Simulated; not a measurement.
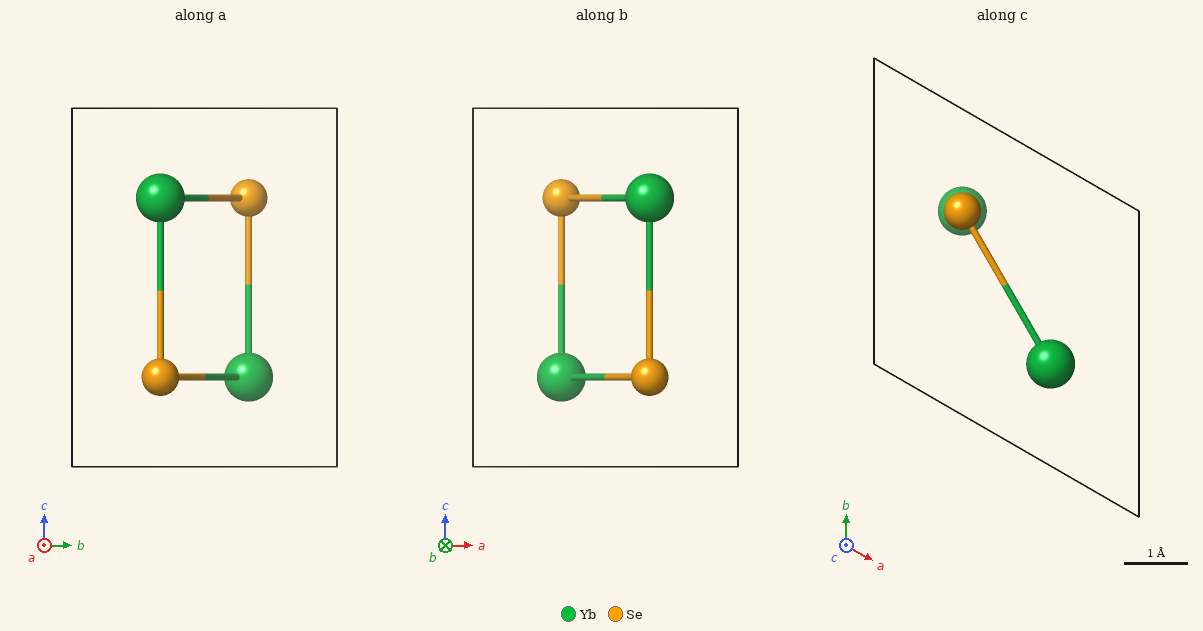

The crystal in a ball-and-stick representation, seen along the a axis, along the b axis and along the c axis. Atoms at the boundary of the conventional unit cell (the box) are drawn once for each face, edge or corner they touch.

Lattice parameters: a = 4.8783 Å, b = 4.8783 Å, c = 5.7152 Å, α = 90.000°, β = 90.000°, γ = 120.000°.

Write down what is shown as a CIF with its space group and independent sites.

Answer.
```cif
data_structure
_symmetry_space_group_name_H-M 'P 63/m m c'
_symmetry_Int_Tables_number 194
_cell_length_a 4.8783
_cell_length_b 4.8783
_cell_length_c 5.7152
_cell_angle_alpha 90.000
_cell_angle_beta 90.000
_cell_angle_gamma 120.000
_cell_volume 117.79
loop_
_atom_site_label
_atom_site_type_symbol
_atom_site_symmetry_multiplicity
_atom_site_Wyckoff_symbol
_atom_site_fract_x
_atom_site_fract_y
_atom_site_fract_z
_atom_site_occupancy
Yb1 Yb 2 c 0.6667 0.3333 0.7500 1
Se1 Se 2 d 0.6667 0.3333 0.2500 1
```

It goes back to a structure type filled with these elements by a generator (whether the compound takes this form wasn't checked). The final geometry of a relaxation with the program, DFT PBEsol, scalar-relativistic, plane waves, PAW is shown.

Timing: the PBEsol cell relaxation behind this (4 atoms in its input) needed 13 s of wall time on 4 threads (processor not recorded). Launch command: `dft run input.yaml --threads 4 --pin off --max-ram 4096MiB --backend cpu --events-out ev --progress --plain --runs-dir out`. The program was a development build.
